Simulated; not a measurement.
# Calculations on HC$_{16}$

Part 1: Relaxation

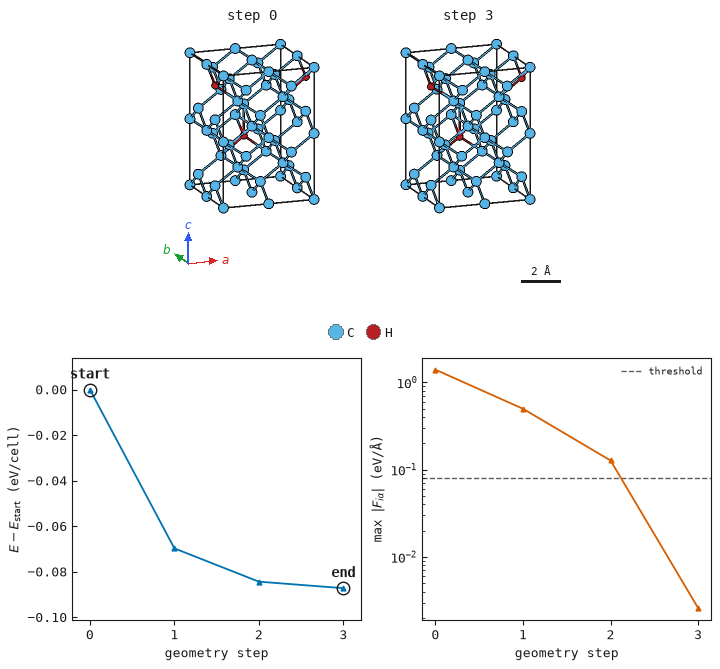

First and last geometry of a relaxation of a defect cell of composition HC$_{16}$, with the history of the run. A ball-and-stick model of the conventional cell (2 times the calculation's cell), seen slightly off an axis. Lengths and directions refer to the drawn axes.

It is an interstitial H in diamond C. The run prepares the start of a later molecular dynamics calculation, from a guessed geometry.

The calculation used DFT PBE, scalar-relativistic, plane waves, PAW.

Input file:
```yaml
crystal:
  lattice:
    - [0.0, 3.57, 3.57]
    - [3.57, 0.0, 3.57]
    - [3.57, 3.57, 0.0]
  atoms:
    - { symbol: C, position: [0.0, 0.0, 0.0] }
    - { symbol: C, position: [0.125, 0.125, 0.125] }
    - { symbol: C, position: [0.0, 0.0, 0.5] }
    - { symbol: C, position: [0.125, 0.125, 0.625] }
    - { symbol: C, position: [0.0, 0.5, 0.0] }
    - { symbol: C, position: [0.125, 0.625, 0.125] }
    - { symbol: C, position: [0.0, 0.5, 0.5] }
    - { symbol: C, position: [0.125, 0.625, 0.625] }
    - { symbol: C, position: [0.5, 0.0, 0.0] }
    - { symbol: C, position: [0.625, 0.125, 0.125] }
    - { symbol: C, position: [0.5, 0.0, 0.5] }
    - { symbol: C, position: [0.625, 0.125, 0.625] }
    - { symbol: C, position: [0.5, 0.5, 0.0] }
    - { symbol: C, position: [0.625, 0.625, 0.125] }
    - { symbol: C, position: [0.5, 0.5, 0.5] }
    - { symbol: C, position: [0.625, 0.625, 0.625] }
    - { symbol: H, position: [0.8832451, 0.8666816, 0.8861287], spin: 1.0 }
magnetization:
  spin_polarized: true
basis:
  ecutwfc: 420.0
kpoints:
  mp_grid: { grid: [3, 3, 3] }
hamiltonian:
  xc: pbe
scf:
  occupations: { method: fermi_dirac, width: 0.05 }
  lower_state_search: "off"
relax:
  f_tol: 0.08
  max_steps: 25
  adjacent_minimum: "off"
```

Run as
```bash
dft run input.yaml --threads 1 --pin off --max-ram 3072MiB --backend cpu --events-out ev --progress --plain --runs-dir out
```

> What do the curves and the structures tell?

It converged. The atom that moves furthest is H17 (0.065 Å roughly along −c). By element the largest moves are H 0.065 Å, C 0.026 Å. The cell stays as it was. Some distances before and after: C6–H17 1.716 → 1.806 Å, C3–H17 1.593 → 1.546 Å, C1–H17 1.501 → 1.544 Å, C9–H17 1.581 → 1.546 Å. After 3 geometry steps the energy has fallen by 87.2 meV per cell of the calculation. Largest force component: 1.4 eV/Å at the start, 0.0026 eV/Å at the end. The program noted that the starting moments weren't kept. Cost: 37 s on 1 thread of Intel(R) Xeon(R) 6975P-C (Granite Rapids), with other jobs on the host, peak memory 0.44 GiB.

| step | E − E(0), meV/atom | largest force component, eV/Å |
| --- | --- | --- |
| 0 | 0.00 | 1.4019 |
| 1 | -4.10 | 0.4996 |
| 2 | -4.96 | 0.1276 |
| 3 | -5.13 | 0.0026 |

Limits of the set-up: the k-point mesh may be coarse for a cell with partly filled bands; the periodic images lie only 5.0 Å apart, so the values are limited by the cell's size.

Part 2: Dynamics

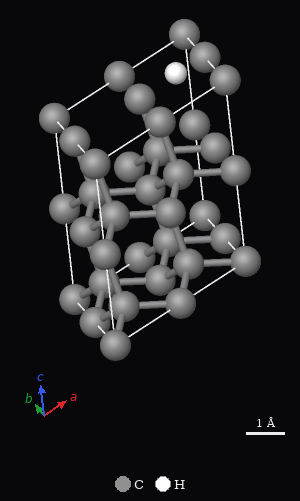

Starting frame of a dynamics run of C with an interstitial H (17 atoms in the cell). The picture is a ball-and-stick view of the reduced simulation cell, seen slightly off an axis. Bonds to atoms that aren't drawn are left out. Lengths and directions refer to the drawn axes.

These are results of DFT PBE, scalar-relativistic, plane waves, PAW, not measurements.

Input
```yaml
crystal:
  lattice:
    - [0.0, 3.57, 3.57]
    - [3.57, 0.0, 3.57]
    - [3.57, 3.57, 0.0]
  atoms:
    - { symbol: C, position: [0.00040905, -0.00055286, 0.00058198] }
    - { symbol: C, position: [0.12547912, 0.12451291, 0.12565117] }
    - { symbol: C, position: [0.00042727, -0.00053657, 0.50079842] }
    - { symbol: C, position: [0.12850381, 0.12753402, 0.62262274] }
    - { symbol: C, position: [0.0004167, 0.49969103, 0.00058969] }
    - { symbol: C, position: [0.12850862, 0.62148108, 0.12867922] }
    - { symbol: C, position: [0.00170532, 0.49910594, 0.50024189] }
    - { symbol: C, position: [0.12849852, 0.6214984, 0.62263193] }
    - { symbol: C, position: [0.50061997, -0.00053476, 0.00060199] }
    - { symbol: C, position: [0.6224525, 0.12753223, 0.12867275] }
    - { symbol: C, position: [0.50007307, 0.00073825, 0.5002417] }
    - { symbol: C, position: [0.62246976, 0.12752226, 0.62264324] }
    - { symbol: C, position: [0.50007325, 0.49910578, 0.00187432] }
    - { symbol: C, position: [0.62246167, 0.62150152, 0.12866746] }
    - { symbol: C, position: [0.50007291, 0.49910575, 0.50024156] }
    - { symbol: C, position: [0.62547745, 0.62451555, 0.62564706] }
    - { symbol: H, position: [0.87559612, 0.87446109, 0.87574159] }
magnetization:
  spin_polarized: true
basis:
  ecutwfc: 420.0
kpoints:
  mp_grid: { grid: [3, 3, 3] }
hamiltonian:
  xc: pbe
scf:
  occupations: { method: fermi_dirac, width: 0.05 }
  lower_state_search: "off"
md:
  timestep: 0.5
  n_steps: 220
  ensemble: nvt_langevin
  temperature: 1200.0
  initial_velocities: maxwell_boltzmann
  seed: 633758
  friction: 0.05
```

Run as
```bash
dft run input.yaml --threads 1 --pin off --max-ram 3072MiB --backend cpu --events-out ev --progress --plain --runs-dir out
```

**Predict how the run goes.**

Over the second half the temperature averages 1093 K (spread ±183 K). The potential energy in the second half lies on average 137 meV per atom above the first frame. In the second half of the run the atoms are, in the root-mean-square, this far from where they began (common drift taken out): H 0.33 Å, C 0.10 Å. The run lasts only 110 fs, too short to tell vibration from diffusion. Bond changes: 4 C–H bonds form between 52 fs and 100 fs; 3 C–H bonds break between 60 fs and 82 fs.

Along the run (each row but the first and the last is the mean over the interval that it begins):

| time (fs) | potential energy (meV/atom) | T (K) |
| --- | --- | --- |
| 0.0 | 0.0 | 1129 |
| 18.0 | 165.9 | 1110 |
| 36.0 | 153.8 | 1238 |
| 54.0 | 156.1 | 1096 |
| 72.0 | 137.1 | 1155 |
| 90.0 | 127.1 | 1001 |
| 108.0 | 93.3 | 1271 |

The paths of the atoms, magnified 2 times:

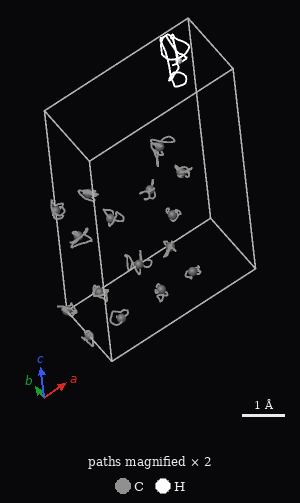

Limits of the set-up: the k-point mesh may be coarse for a cell with partly filled bands; the periodic images lie only 5.0 Å apart, so the values are limited by the cell's size.

Cost: 8.7 min on 1 thread of Intel(R) Xeon(R) 6975P-C (Granite Rapids) (shared host), peak memory 0.45 GiB.

Part 3: Dynamics

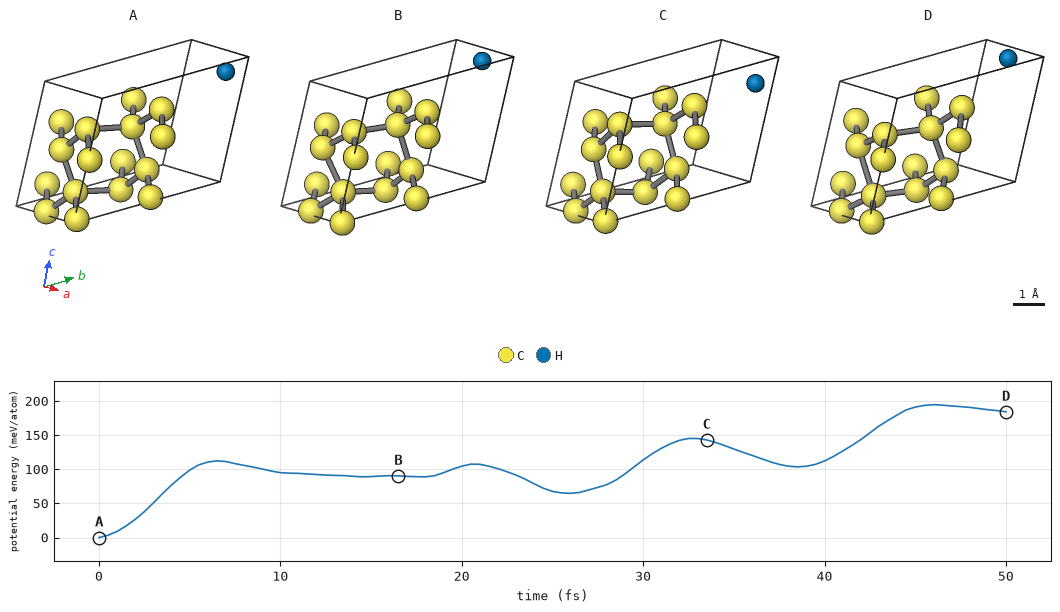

A Born-Oppenheimer molecular dynamics run of C with an interstitial H (17 atoms in the cell), 50 fs long. It starts from the last geometry of an earlier run, with fresh velocities. Frames (A at 0 fs, B at 16.5 fs, C at 34 fs, D at 50 fs) and the history of the run. The picture is a ball-and-stick view of the reduced simulation cell, seen slightly off an axis. Bonds to atoms that aren't drawn are left out. Lengths and directions refer to the drawn axes.

Method: DFT PBE, scalar-relativistic, plane waves, PAW. Settings: plane-wave cutoff 420 eV; k-point mesh 3 × 3 × 3; Fermi-Dirac smearing 0.05 eV; spin collinear; Langevin thermostat (NVT); set temperature 1680 K; time step 0.5 fs; friction 0.05 per fs.

**Describe the run.**

In the second half of the run the atoms are, in the root-mean-square, this far from where they began (common drift taken out): H 0.43 Å, C 0.15 Å. The run lasts only 50 fs, too short to tell vibration from diffusion. Bond changes: 3 C–H bonds break between 22 fs and 42 fs; 3 C–H bonds form between 22 fs and 48 fs. Over the second half the temperature averages 1549 K (spread ±173 K). The potential energy still changes at the end, so equilibrium isn't shown. The potential energy in the second half lies on average 134 meV per atom above the first frame.

Limits of the set-up: the k-point mesh may be coarse for a cell with partly filled bands; the periodic images lie only 5.0 Å apart, so the values are limited by the cell's size.

The run took 13 min on 1 thread of Intel(R) Xeon(R) 6975P-C (Granite Rapids) (shared host), peak memory 0.46 GiB.
